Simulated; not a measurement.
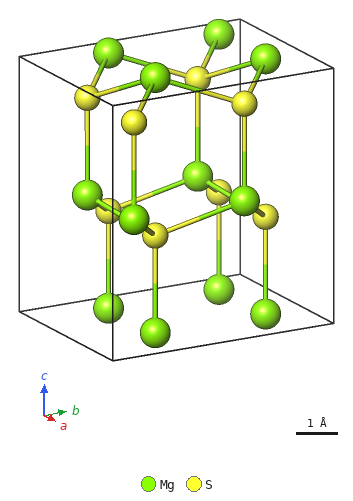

Starting frame of a dynamics run of a 16-atom cell of MgS (built on the wurtzite type). Style: ball-and-stick. Shown: the simulation cell, slightly off an axis. Bonds to atoms that aren't drawn are left out.

Method: DFT, PBE, plane waves, PAW.

The input:
```yaml
crystal:
  lattice:
    - [8.0572512641, 0.0, 0.0]
    - [-4.028625632, 6.9777842794, 0.0]
    - [0.0, 0.0, 6.4543927776]
  atoms:
    - { symbol: Mg, position: [0.1666666667, 0.3333333333, -0.0028727191] }
    - { symbol: Mg, position: [0.3333333333, 0.1666666667, 0.4971272809] }
    - { symbol: S, position: [0.1666666667, 0.3333333333, 0.3778727191] }
    - { symbol: S, position: [0.3333333333, 0.1666666667, 0.8778727191] }
    - { symbol: Mg, position: [0.1666666667, 0.8333333333, -0.0028727191] }
    - { symbol: Mg, position: [0.3333333333, 0.6666666667, 0.4971272809] }
    - { symbol: S, position: [0.1666666667, 0.8333333333, 0.3778727191] }
    - { symbol: S, position: [0.3333333333, 0.6666666667, 0.8778727191] }
    - { symbol: Mg, position: [0.6666666667, 0.3333333333, -0.0028727191] }
    - { symbol: Mg, position: [0.8333333333, 0.1666666667, 0.4971272809] }
    - { symbol: S, position: [0.6666666667, 0.3333333333, 0.3778727191] }
    - { symbol: S, position: [0.8333333333, 0.1666666667, 0.8778727191] }
    - { symbol: Mg, position: [0.6666666667, 0.8333333333, -0.0028727191] }
    - { symbol: Mg, position: [0.8333333333, 0.6666666667, 0.4971272809] }
    - { symbol: S, position: [0.6666666667, 0.8333333333, 0.3778727191] }
    - { symbol: S, position: [0.8333333333, 0.6666666667, 0.8778727191] }
kpoints:
  mp_grid: { grid: [3, 3, 2] }
hamiltonian:
  xc: pbe
scf:
  occupations: { method: fermi_dirac, width: 0.026 }
md:
  ensemble: nvt_nose_hoover
  temperature: 300
  timestep: 1.0
  n_steps: 40
  initial_velocities: maxwell_boltzmann
  seed: 3471
```

Launched with:
```bash
dft run input.yaml --threads 4 --pin off --max-ram 3686MiB --backend cpu --events-out ev --progress --plain --runs-dir out
```

**What does the trajectory do?**

The mean temperature in the second half is 97 K (standard deviation 30 K). That is still far from the set 300 K: the thermostat hasn't settled it within this run. The potential energy still changes at the end, so equilibrium isn't shown. The potential energy in the second half lies on average 24.9 meV per atom above the first frame. In the second half of the run the atoms are, in the root-mean-square, this far from where they began (common drift taken out): S 0.11 Å, Mg 0.08 Å. The run lasts only 40 fs, too short to tell vibration from diffusion. The conserved quantity stays between −6.3e−05 and 0.024 meV per atom of its start. A straight-line fit has a slope that amounts to +0.017 meV per atom over 40 fs (under 0.1 % of the mean kinetic energy), and the ripple about it is under 0.1 % of the kinetic energy's fluctuation. With a drift under 2 % and a ripple under 7 %, the integration is accurate.

Along the run (each row but the first and the last is the mean over the interval that it begins):

```tsv
time (fs)	potential energy (meV/atom)	T (K)
0.0	0.0	300
4.0	3.0	275
8.0	8.2	232
12.0	14.8	178
16.0	21.3	125
20.0	26.1	86
24.0	28.3	68
28.0	27.5	75
32.0	24.4	102
36.0	20.1	139
40.0	17.4	163
```

The paths of the atoms, magnified 5 times:

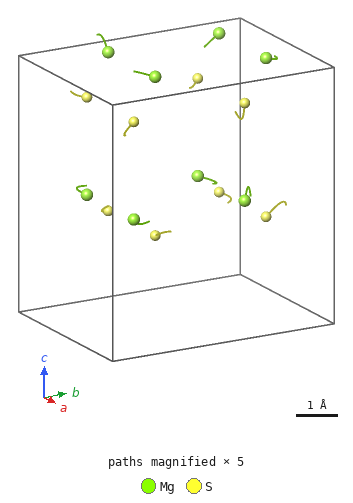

Timing: the PBE dynamics run behind this (16 atoms in its input) took 4.2 min of wall time on 4 threads of Arm Neoverse N1, with a peak memory of 1 GiB. The host was shared, so the time is rough. The program was a development build.
